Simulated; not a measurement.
## Band-structure calculation of MgO

MgO (I4/mmm, 2 atoms in the cell), computed with DFT, r2SCAN, plane waves, PAW, no spin polarisation.

The structure was built on a prototype by a generator. The geometry comes from this level: r2SCAN (a point of a series of strains). It belongs to a series of runs on one base structure; here: uniaxial_z strain +3.0%.

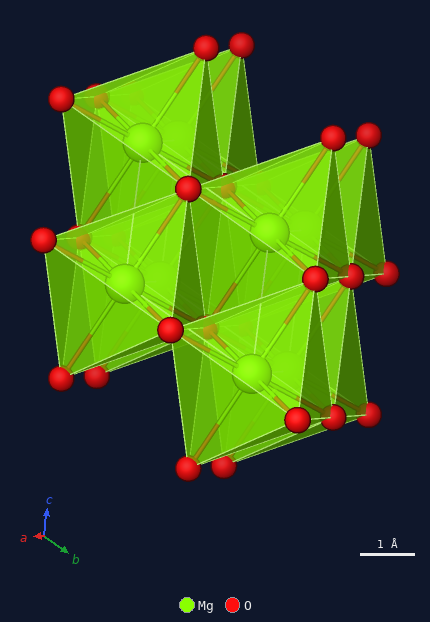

*The input geometry (polyhedral view of the reduced cell, seen at an oblique angle; polyhedra are completed across the faces of the cell).*

Results in brief:

```csv
quantity,value
outcome,converged
space group (tolerance 0.01 Å),I4/mmm (139)
electrons treated,16
free energy,−2498.3207 eV
Fermi energy,7.466 eV
gap on the k-point mesh,5.34 eV
pressure,−4.36 GPa
largest force (length of the vector),under 0.001 eV/Å
hardware,"2 threads of Arm Neoverse N1, 60 GiB of memory available, shared host"
wall time,4.2 s (CPU time 7.6 s)
peak memory,0.34 GiB
```

Input:
```yaml
crystal:
  lattice:
    - [0.0, 2.1021674167, 2.1652324392]
    - [2.1021674167, 0.0, 2.1652324392]
    - [2.1021674167, 2.1021674167, 0.0]
  atoms:
    - { symbol: Mg, position: [0.0, 0.0, 0.0] }
    - { symbol: O, position: [0.5, 0.5, 0.5] }
kpoints:
  mp_grid: { grid: [10, 10, 10] }
  band_path:
    path:
      - [0.0, 0.0, 0.0]
      - [0.5, 0.0, 0.5]
      - [0.625, 0.25, 0.625]
      - [0.375, 0.375, 0.75]
      - [0.5, 0.5, 0.5]
      - [0.5, 0.25, 0.75]
    npoints: 1
hamiltonian:
  xc: r2scan
scf:
  occupations: { method: fixed }
  n_extra_bands: 4
output:
  forces: true
  stress: true
  eigenvalues: true
  write_density: true
  write_potential: true
  elf: true
  volumetric_format: npy
```

Command:
```bash
dft run input.yaml --threads 2 --pin off --max-ram 2211MiB --backend cpu --events-out ev --progress --plain --runs-dir out
```

Log:
```
scf.n_extra_bands = 4 over 8 filled bands (N_el = 16.0): the run solves 12 bands
Engine: dft, aarch64-unknown-linux-gnu
Pseudopotentials: kind: paw
Pseudopotential: Mg, paw, valence charge 10, recommended cutoff 500 eV (meta_gga), Mg.paw
Pseudopotential: O, paw, valence charge 6, recommended cutoff 500 eV (meta_gga), O.paw
Functional definition: r2SCAN
  parameter k0 = 0.174
  parameter k1 = 0.065
  parameter a1 = 4.9479
  exchange = r2scan_x(k0 = k0, k1 = k1, a1 = a1)
  correlation = r2scan_c
Crystal: 2 atoms, lattice volume = 19.137 Å³
Basis set: ecut = 500 eV, 515 PW (Γ), exchange–correlation on 96×96×96 points (64 copies of the dense FFT grid, shifted against one another)
Bands: 12, of which v1, the nominal top of the filled ones, is band 8 counted from 1 (7 counted from 0)
Symmetry: 16 space group operations
Space group: I4/mmm (ITA 139), of the structure as read, at distance tolerance 2.7e-5 Å
k-points: 102 of 1000
Non-local potential: Mg, projectors of the file, l = 0: 3, l = 1: 2, l = 2: 1
Non-local potential: O, projectors of the file, l = 0: 2, l = 1: 2, l = 2: 1
PAW form: soft (Blöchl's): semilocal exchange-correlation on the pseudo side does not see the compensation charge
PAW frozen core: Mg, regenerated for the run's functional (the file was generated under x = pbe(κ = 0.804, μ = 0.2195149727645171), c = pbe(β = 0.06672455060314922))
PAW frozen core: O, regenerated for the run's functional (the file was generated under x = pbe(κ = 0.804, μ = 0.2195149727645171), c = pbe(β = 0.06672455060314922))
PAW one-centre angular grid: Mg, 302 points (default); XC on 224 Gauss nodes
PAW one-centre angular grid: O, 302 points (default); XC on 160 Gauss nodes
Initial density: superposition of atomic densities (neutral atoms: chi_scale 0, normalization atom), corrected by the library's trained network
Initial wavefunctions: pseudopotential atomic-orbital guess
Functional: x = r2scan, c = r2scan; τ floored in thin density (d = 2e-4 eV/Å³)
SCF iter   1: F=—  HF=-2498.240675 eV  |F-HF|=—  |Δ(HF+E_count)|=         —  Δρ=9.93e-3  dr2=1.14e-2  dr2_τ=6.73e-2  ethr=1.77e-3  ⟨swp⟩=4.8  Hψ=6460  notcnv=0  defer=177
preconditioner: auto → none  [insulator: Δε(μ)=5.275 eV  Ē_g=19.725 eV  n_scr=8 (ndim 8)  ℏωp=24.0 eV  f_vac=0.000  ε∞_Penn≈2.5]
SCF iter   2: F=—  HF=-2498.320633 eV  |F-HF|=—  |Δ(HF+E_count)|=   8.00e-2  Δρ=4.79e-3  dr2=1.63e-3  dr2_τ=2.78e-4  ethr=7.14e-5  ⟨swp⟩=2.9  Hψ=3112  notcnv=0  defer=202
SCF iter   3: F=—  HF=-2498.320697 eV  |F-HF|=—  |Δ(HF+E_count)|=   6.39e-5  Δρ=1.05e-3  dr2=1.44e-4  dr2_τ=2.07e-5  ethr=1.02e-5  ⟨swp⟩=3.0  Hψ=1965  notcnv=0  defer=204
SCF iter   4: F=—  HF=-2498.320687 eV  |F-HF|=—  |Δ(HF+E_count)|=   1.05e-5  Δρ=4.26e-4  dr2=2.35e-5  dr2_τ=3.24e-6  ethr=8.98e-7  ⟨swp⟩=2.0  Hψ=1695  notcnv=0  defer=162
SCF iter   5: F=—  HF=-2498.320680 eV  |F-HF|=—  |Δ(HF+E_count)|=   6.73e-6  Δρ=2.99e-5  dr2=6.12e-8  dr2_τ=2.37e-8  ethr=1.47e-7  ⟨swp⟩=2.0  Hψ=1600  notcnv=0  defer=2
SCF iter   6: F=-2498.320680 eV  HF=-2498.320680 eV  |F-HF|=4.51e-10  |Δ(HF+E_count)|=   1.25e-7  Δρ=8.62e-6  dr2=2.94e-9  dr2_τ=1.06e-9  ethr=3.83e-10  ⟨swp⟩=7.6  Hψ=8082  notcnv=0
SCF 1 converged in 6 iterations: F = -2498.320680 eV  dr2 = 2.94e-9
  greatest PAW one-centre occupation: 1.000 electrons in one spin orbital (limit 2), on the Mg atom at site 0 (counted from 0), in its partial waves of l = 0
```

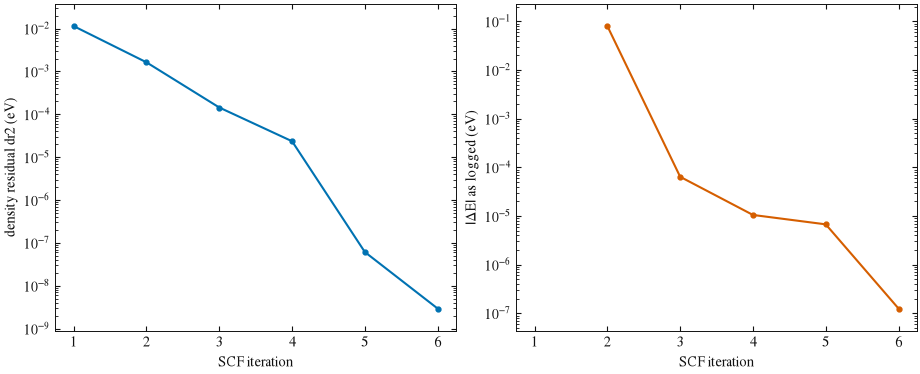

*Convergence of the self-consistent field: density residual dr2 and size of the energy change against the SCF iteration.*

The residual falls at every step.

```
NSCF: frozen V_eff on 6 k-points
SCF converged after 6 iterations
Free energy (F): -2498.320680 eV
Harris-Foulkes:  -2498.320680 eV  (|F-HF|=4.51e-10)
Internal energy: -2498.320680 eV  (E = F + TS)
E sigma→0 (E₀):  -2498.320680 eV
Fermi energy:    7.465803 eV
--- Per-component energies (eV) ---
  E_band       = -317.314974
  E_kinetic    = 255.907982
  E_local      = -1620.828341  (includes V_loc(G=0)·N_el)
  E_nonlocal   = 142.490191
  E_hartree    = 561.939995
  E_xc         = -103.014815
  E_vxc        = -148.716828  (∫ρ·V_xc dr)
  E_paw        = -456.031291  (= ΣΔE_a)
  E_vpaw       = -79.703180  (= ΣTr[D̂ρ^β])
  E_aug_tail   = 0.001088  (compensation charges beyond the density's cutoff)
  E_vtau       = 9.654954  (kinetic-family band-sum trace: ∫τ·v_τ [+ j·A + Jᵃ·Aᵃ] dr)
  E_ewald      = -1278.727340
  E_core_change = -0.058149  (= ΣΔE_core)
  E_smearing   = -0.000000  (= −TS)
  E_closure    = -0.000000  (closes the sum)
  Σ components = -2498.320680   (vs F -2498.320680, Δ=0.00e0)
--- Forces (eV/Å), atoms counted from 1 ---
  atom   1  Mg    -0.00000000     0.00000000    -0.00000000
  atom   2  O      0.00000000     0.00000000     0.00000000
  max |Σ_I F_I| component: 1.22e-29 eV/Å
--- Stress (GPa, compression-positive) ---
       -2.662278       0.000000       0.000000
        0.000000      -2.662278       0.000000
        0.000000       0.000000      -7.750346
  P = ⅓ Tr σ = -4.3583 GPa (-43.583 kbar)
--- Band table (eV; the first three rows and the last of 102) ---
  k-point 0: bands = ["-67.5833", "-32.6776", "-32.6576", "-32.6576", "-10.6576", "7.4046", "7.4046", "7.4658", "12.8090", "23.9113", "24.2235", "24.2235"]
  k-point 1: bands = ["-67.5826", "-32.6809", "-32.6626", "-32.6581", "-10.5546", "6.8036", "7.3436", "7.3748", "13.4228", "22.8837", "24.2510", "24.4753"]
  k-point 2: bands = ["-67.5808", "-32.6947", "-32.6708", "-32.6595", "-10.2731", "5.5176", "7.1884", "7.1905", "14.6364", "21.3736", "24.6851", "25.0251"]
  k-point 101: bands = ["-67.5744", "-32.7404", "-32.6807", "-32.6807", "-9.2812", "3.3892", "6.1758", "6.1758", "17.6427", "18.3199", "21.1937", "27.6911"]
```

File bands.tsv:
```
# k_distance	band_0	band_1	band_2	band_3	band_4	band_5	band_6	band_7	band_8	band_9	band_10	band_11
# fermi_ev = 7.465803
# lock_threshold_ev = 1e-6
# [0, 0, 0] at k_distance = 0.000000
# [0.5, 0, 0.5] at k_distance = 1.494454
# [0.625, 0.25, 0.625] at k_distance = 2.015186
# [0.375, 0.375, 0.75] at k_distance = 2.925960
# [0.5, 0.5, 0.5] at k_distance = 3.823440
# [0.5, 0.25, 0.75] at k_distance = 4.864903
# levels_relative_to = fermi_ev
# free_energy_ev = -2498.320680
# largest_residual_norms_ev = 3.217e-4 2.802e-4 2.834e-4 3.536e-4 2.343e-3 1.015e-3 7.700e-4 1.045e-3 1.155e-3 9.522e-4 1.080e-3 1.181e-3
0.000000	-75.049071	-40.143451	-40.123361	-40.123361	-18.123367	-0.061183	-0.061183	0.000000	5.343200	16.445455	16.757743	16.757743
1.494454	-75.039176	-40.188566	-40.167417	-40.152991	-16.667957	-3.981774	-1.504826	-1.318360	9.873319	10.806640	14.123667	19.583685
2.015186	-75.039527	-40.178181	-40.177395	-40.151409	-16.655567	-3.413166	-2.674119	-1.201721	10.827552	12.615153	13.513782	18.866594
2.925960	-75.040171	-40.195066	-40.166260	-40.140098	-16.694108	-3.476975	-2.668878	-1.103378	11.078130	12.723445	13.165311	19.268778
3.823440	-75.041890	-40.208251	-40.145496	-40.128886	-16.897481	-4.534484	-0.719536	-0.657044	8.621372	13.481303	16.886280	17.538983
4.864903	-75.039713	-40.186716	-40.167438	-40.152048	-16.642722	-2.930562	-2.858731	-1.815718	12.321319	12.684614	13.090363	16.487539
```

File rho_z.tsv:
```
# z_ang	rho[e/angstrom^3]
# format = dft-planar-average/11
# lattice	0.000000000	2.102167417	2.165232439
# lattice	2.102167417	0.000000000	2.165232439
# lattice	2.102167417	2.102167417	0.000000000
# sites	2
# site	12	0.000000000	0.000000000	0.000000000
# site	8	2.102167417	2.102167417	2.165232439
0.000000	1.727278e0
0.123871	1.604796e0
0.247743	1.290286e0
0.371614	9.117234e-1
0.495486	5.997618e-1
0.619357	4.250620e-1
0.743228	3.876634e-1
0.867100	4.495833e-1
0.990971	5.681552e-1
1.114843	7.066634e-1
1.238714	8.324691e-1
1.362585	9.186872e-1
1.486457	9.490812e-1
1.610328	9.186872e-1
1.734200	8.324691e-1
1.858071	7.066634e-1
1.981942	5.681552e-1
2.105814	4.495833e-1
2.229685	3.876634e-1
2.353557	4.250620e-1
2.477428	5.997618e-1
2.601299	9.117234e-1
2.725171	1.290286e0
2.849042	1.604796e0
```

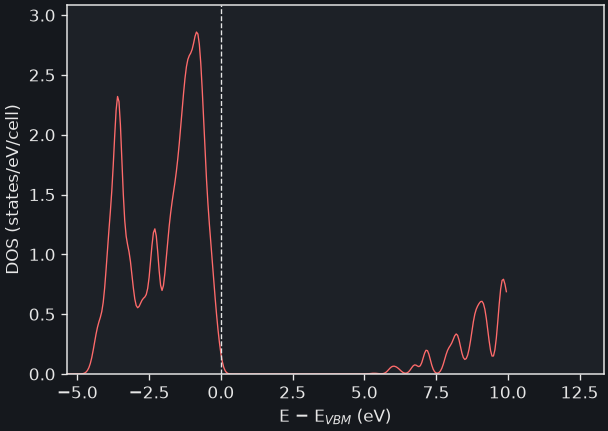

*Density of states (the curve is built from the levels of the k mesh with Gaussians 0.3 eV wide, which also blur the band edges), with energies from the valence-band top.*

There is a gap of 5.34 eV on the k-point mesh. Small ripples come from the finite k-point mesh.

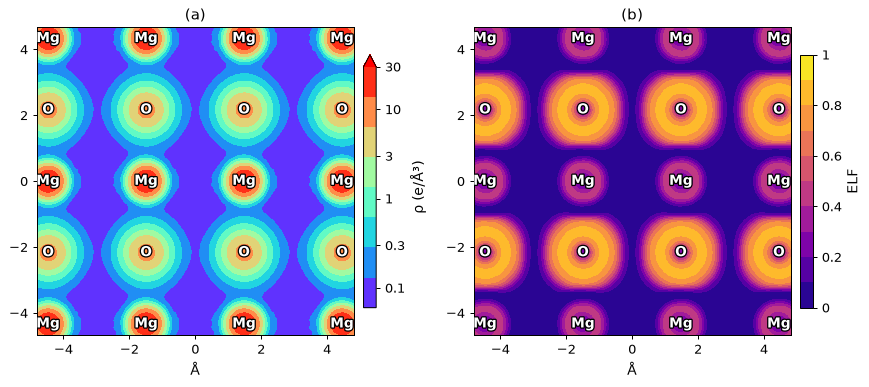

*(a) valence pseudo-density; (b) ELF on the (100) plane of the conventional cell.*

The plane passes through Mg and O nuclei. Mg–O (2.17 Å): the density is about 0.3 e/Å³ at the midpoint; the ELF is about 0.35 at the midpoint, which marks two separate closed shells. Away from the nuclei the density in this plane falls to 0.06 e/Å³ at its lowest. The plotted fields are those of the smooth pseudo-waves, so they aren't physical inside the PAW spheres.

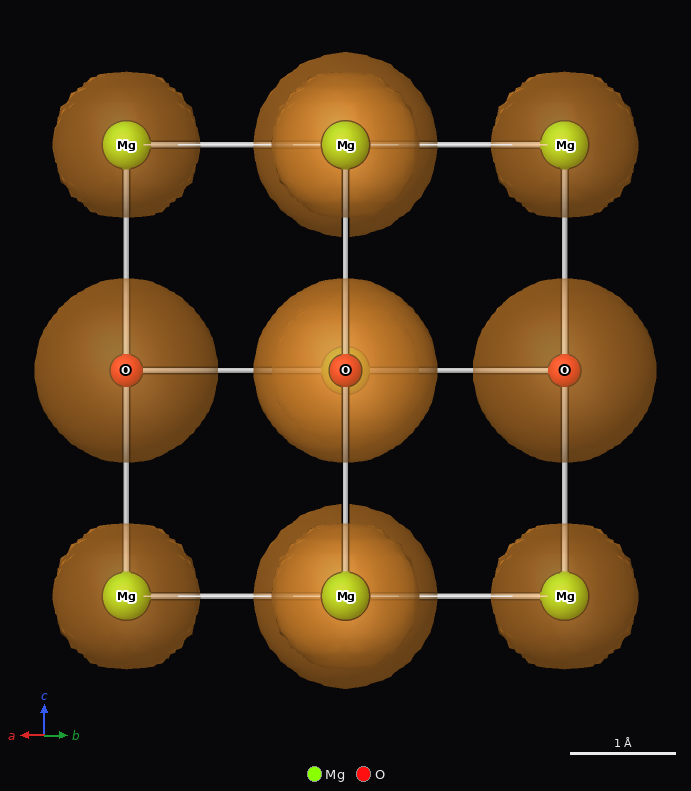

*Isosurface of the valence pseudo-density at 0.6 e/Å³ (orange), seen along [110]. Sticks mark near contacts. The outline is the cell set on symmetry axes.*

At this value the density breaks into separate islands; it holds about 80 % of the electrons treated as valence (semicore included). It is pinched off along the Mg–O (2.10 Å) and Mg–O (2.17 Å) contacts. On the grid the lowest density along these lines, outside the cores, is 0.28 e/Å³ (Mg–O, 2.10 Å) and 0.24 e/Å³ (Mg–O, 2.17 Å).
